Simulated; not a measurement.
A series of calculations on In$_{32}$As$_{33}$

**1. Relaxation**

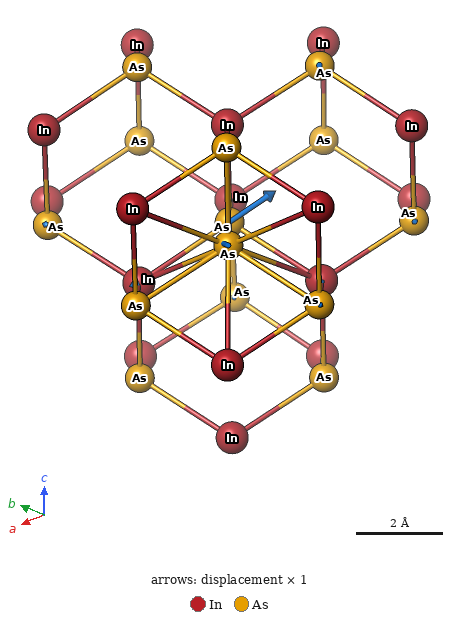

A relaxation of a defect cell of composition In32As33 (cell charge −1). The starting structure is drawn; blue arrows show the displacements, at their true length.

The picture is a ball-and-stick view of the atoms within 5.8 Å of the atom that moves most (axes of the cell of the calculation (origin shifted)), seen from a free direction.

Method: DFT, PBEsol, PAW, plane waves. Settings: plane-wave cutoff 420 eV; k-point mesh 1 × 1 × 1; mesh shifted by (0.25, 0.25, 0.25); no spin polarisation; atoms relaxed in a fixed cell; force threshold 0.03 eV/Å; at most 80 steps.

### Atoms of which element are displaced furthest, and by how much?

Arsenic: up to 1.43 Å, against 0.25 Å for indium.

### What happened in the run?

The energy falls by 2.206 eV per cell of the calculation in 12 geometry steps. Largest force component: 0.62 eV/Å at the start, 0.015 eV/Å at the end. An As atom moves most: 1.43 Å along [−2 −3 3]. By element the largest moves are As 1.43 Å, In 0.25 Å. The cell stays as it was. Some distances before and after: As–In 2.620 → 4.263 Å, As–As 4.310 → 3.090 Å, As–In 3.059 → 3.992 Å, As–As 2.638 → 3.438 Å. Bonds break: As–In (2.62 → 4.26 Å), As–In (3.06 → 3.99 Å). Bond angles that change, for instance: In–As–As 179.0° → 110.9°, As–In–As 107.9° → 72.1°, As–In–As 110.5° → 79.2°.

Limits of the set-up: the cell is charged, on a uniform background, and energies carry no finite-size correction.

**2. Relaxation**

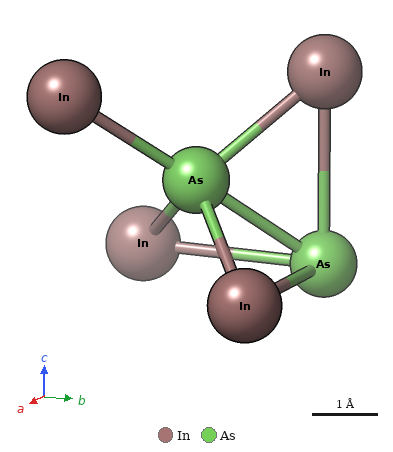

This is the input geometry for a relaxation of a defect cell of composition In32As33. The picture is a ball-and-stick view of the atoms within 4.2 Å of the atom that moves most (axes of the cell of the calculation (origin shifted)), seen slightly off an axis.

Theory: DFT, PBEsol, PAW, plane waves.

Set-up: plane-wave cutoff 420 eV; k-point mesh 1 × 1 × 1; mesh shifted by (0.25, 0.25, 0.25); collinear spin; atoms relaxed in a fixed cell; force threshold 0.03 eV/Å; at most 80 steps.

```xyz
65
Lattice="12.1747 0.0000 0.0000 0.0000 12.1747 0.0000 0.0000 0.0000 12.1747" Properties=species:S:1:pos:R:3 pbc="T T T"
In    0.0533   12.1691    0.0136
In   12.1647   12.1746    6.0830
In   12.1574    6.1277   12.1514
In    0.0243    6.0942    6.1003
In    6.0990    0.0296   12.1540
In    6.0645    0.0169    6.0891
In    6.0917    6.0986    0.0384
In    6.0805    6.1062    6.0640
In    3.0325    3.0498   12.1488
In    3.0977    3.0082    6.1135
In    3.0588    9.1557    0.0109
In    3.0552    9.1289    6.0717
In    9.1783    3.0225    0.0239
In    9.1190    3.0358    6.0949
In    9.1578    9.1120   12.1390
In    9.0979    9.1715    6.1012
In    3.0569   12.1467    3.0685
In    3.0349   12.1681    9.1162
In    3.0197    6.1024    3.0522
In    3.0260    6.0981    9.1462
In    9.0992    0.0435    3.0494
In    9.1871    0.0366    9.1181
In    9.1529    6.0876    3.0486
In    9.1268    6.0597    9.1399
In    0.0249    3.0159    3.0523
In   12.1726    3.0810    9.1235
In   12.1460    9.1417    3.0767
In    0.0284    9.1275    9.1051
In    6.0465    3.0250    3.0486
In    6.1062    3.0228    9.1694
In    6.0824    9.1356    3.0634
In    6.0975    9.1707    9.1356
As    1.5262    1.5398    1.5079
As    1.4933    1.4906    7.6131
As    1.5064    7.5673    1.5261
As    1.5365    7.5778    7.6264
As    7.6169    1.5043    1.5193
As    7.6130    1.4976    7.6266
As    7.6043    7.5778    1.5397
As    7.6159    7.6094    7.6151
As    4.5761    4.5547    1.5387
As    4.5360    4.6066    7.5821
As    4.5782   10.6044    1.5023
As    4.5390   10.6354    7.5889
As   10.6648    4.5633    1.5368
As   10.6478    4.5670    7.6392
As   10.6608   10.6466    1.5252
As   10.6786   10.6640    7.6172
As    4.5915    1.5262    4.5626
As    4.5505    1.5144   10.6674
As    4.5662    7.6184    4.5383
As    4.5557    7.6063   10.6913
As   10.6680    1.5295    4.5764
As   10.6320    1.4940   10.6359
As   10.6648    7.6418    4.5415
As   10.6359    7.5714   10.6372
As    1.4988    4.5546    4.6365
As    1.5661    4.5583   10.6861
As    1.5258   10.6560    4.5496
As    1.5178   10.6130   10.6728
As    7.6139    4.5285    4.5679
As    7.6040    4.5736   10.6687
As    7.6272   10.6249    4.5690
As    7.6152   10.6373   10.6797
As    6.0846    6.0736    9.1349
```

What does the optimiser find from here?

As62 moves most: 1.40 Å roughly along [1 −1 −1]. By element the largest moves are As 1.40 Å, In 0.22 Å. The cell doesn't change. Near-neighbour distances that change, for instance: In7–As62 2.645 → 4.226 Å, In7–As65 3.078 → 2.563 Å, In30–As65 3.051 → 2.794 Å, In24–As65 3.042 → 2.810 Å. Among the angles between lasting bonds that change: In13–As62–As65 179.0° → 113.1°, In7–As65–In24 89.8° → 120.5°, In7–As65–In30 89.8° → 119.0°. The energy falls by 1.714 eV per cell of the calculation in 15 geometry steps. Largest force component: 0.77 eV/Å at the start, 0.0049 eV/Å at the end. The run took 49 s on 1 × NVIDIA GB300 Max-Q with 8 threads of Arm Neoverse-V2, peak memory 2.7 GiB.

Step by step:

```csv
step,"E − E(0), meV/atom","largest force component, eV/Å"
0,0.00,0.7653
1,-9.20,0.4420
2,-12.40,0.3816
3,-14.98,0.3506
4,-16.57,0.2690
5,-17.70,0.3353
6,-19.29,0.2809
7,-20.71,0.2696
8,-22.20,0.2497
9,-23.55,0.2783
10,-24.79,0.2405
11,-25.71,0.1974
12,-26.26,0.1307
13,-26.35,0.0433
14,-26.36,0.0311
15,-26.37,0.0049
```

After the run, drawn alike:

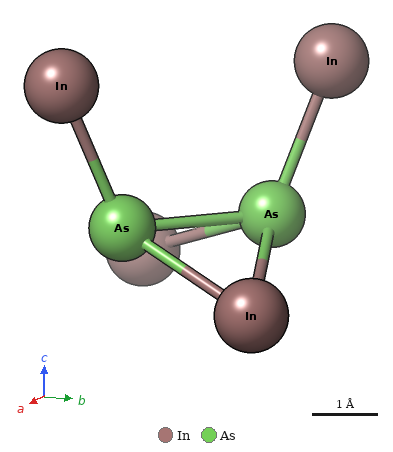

**3. Defect**

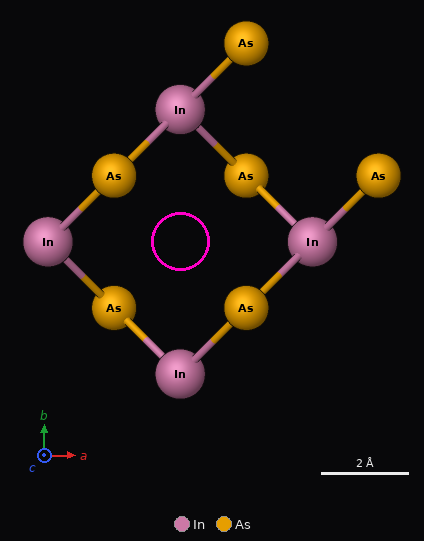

Perfect InAs. A ball-and-stick model of the atoms within 4.6 Å of one point, in a slice 5.0 Å thick across the line of sight, seen along the c axis.

Level of theory: DFT, PBEsol, PAW, plane waves. (plane-wave cutoff 420 eV; k-point mesh 1 × 1 × 1; mesh shifted by (0.25, 0.25, 0.25); no spin polarisation) Fermi-Dirac smearing of 0.01 eV. A uniform background neutralises the charged cell. The axes drawn are those of the host's conventional cell.

An extra arsenic atom is put between the host's atoms (an interstitial) at the ringed place, in charge state +1. The supercell has 64 sites, and the atoms are relaxed at the host's cell.

**How do the neighbours respond?**

The As atom starts with 4 As at 2.63 to 2.64 Å, 6 In at 3.04 to 3.05 Å around its place and ends with 3 As at 2.55 Å, 3 In at 2.82 Å. Of the host's atoms, an indium atom moves furthest from its site, by 0.29 Å. The As atom itself moves 1.31 Å from where it was put.

The relaxed defect, seen from the same direction:

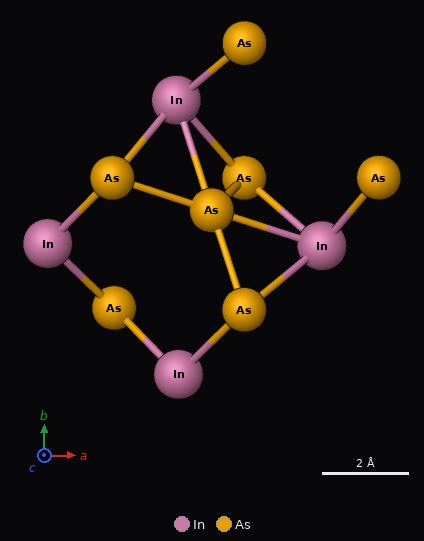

Limits of the set-up: the cell is charged, on a uniform background, and energies carry no finite-size correction.
